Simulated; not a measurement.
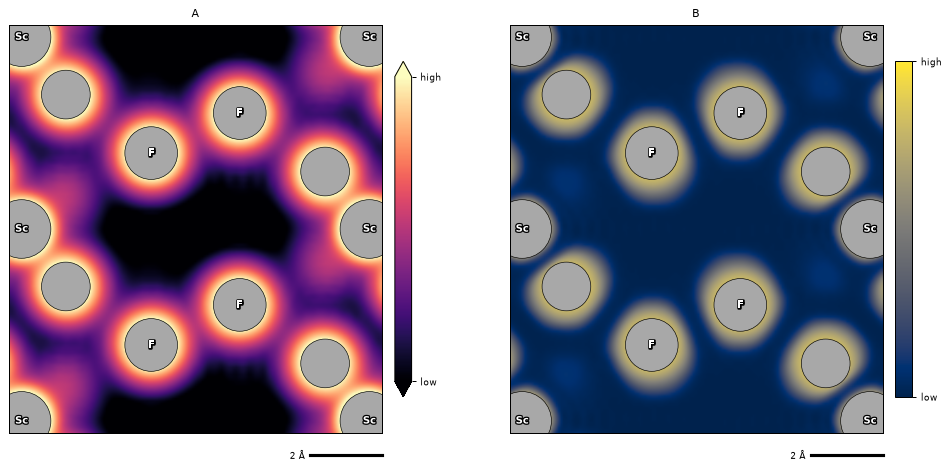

ScF$_{3}$: 2 fields on the (11̄0) plane of the conventional cell, with unlabelled colour scales. Grey discs cover the atomic cores.

Space group P-31c; a structure generated by program, which may or may not match a known phase.

All numbers below come from an electronic-structure code, DFT PBE, scalar-relativistic, plane waves, PAW.

```xyz
16
Lattice="5.3417 0.0000 0.0000 -2.6709 4.6261 0.0000 0.0000 0.0000 9.6826" Properties=species:S:1:pos:R:3 pbc="T T T"
Sc    0.0000    0.0000    4.8413
Sc    0.0000    0.0000    0.0000
Sc    2.6709    1.5420    2.4206
Sc    0.0000    3.0841    7.2619
F     2.1132    3.0675    3.6532
F     4.2708    1.2622    3.6532
F     1.6286    0.2963    3.6532
F     1.0423    4.3297    6.0293
F    -1.5999    3.3638    6.0293
F     0.5576    1.5586    6.0293
F     3.2285    3.0675    1.1881
F     3.7131    0.2963    1.1881
F     1.0709    1.2622    1.1881
F     1.5999    3.3638    8.4945
F    -1.0423    4.3297    8.4945
F    -0.5576    1.5586    8.4945
```

### The panels show electron localisation function and valence pseudo-density in some order. Assign them.

Panel A: valence pseudo-density. Panel B: electron localisation function.

Time and hardware: the PBE cell relaxation behind this (16 atoms in its input) took 16 s of wall time on 4 threads of Arm Neoverse V2, with a peak memory of 0.92 GiB. Launch command: `dft run input.yaml --threads 4 --pin off --max-ram 8192MiB --backend cpu --events-out ev --progress --plain --runs-dir out`. The host was shared, and the program was a development build.
